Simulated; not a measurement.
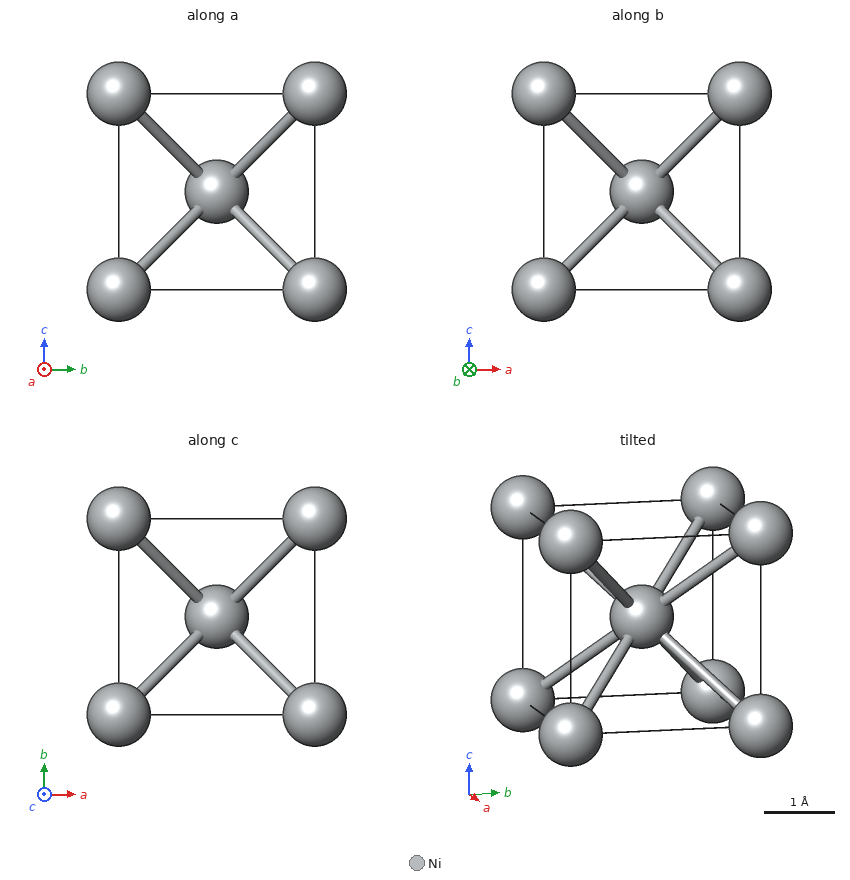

Drawn in the ball-and-stick manner and seen along the a axis, along the b axis, along the c axis and slightly off an axis. The parallelepiped is the conventional unit cell.

Lattice parameters: a = 2.801 Å, b = 2.801 Å, c = 2.801 Å, α = 90.00°, β = 90.00°, γ = 90.00°. Put a along x and b in the xy plane.

> Reconstruct the structure as a POSCAR file.

```
Ni
1.0
     2.801    0.000    0.000
     0.000    2.801    0.000
     0.000    0.000    2.801
Ni
2
Direct
  0.0000 0.0000 0.0000
  0.5000 0.5000 0.5000
```

Starting structure: a structure type filled with this element by a generator (whether the element takes this form wasn't checked). Earlier steps of the study may have refined or changed the cell and positions. It went into a calculation with the program.

Time and hardware: the PBE single point behind this took 1.4 s (wall time) on 2 threads (processor not recorded). The program was a development build.
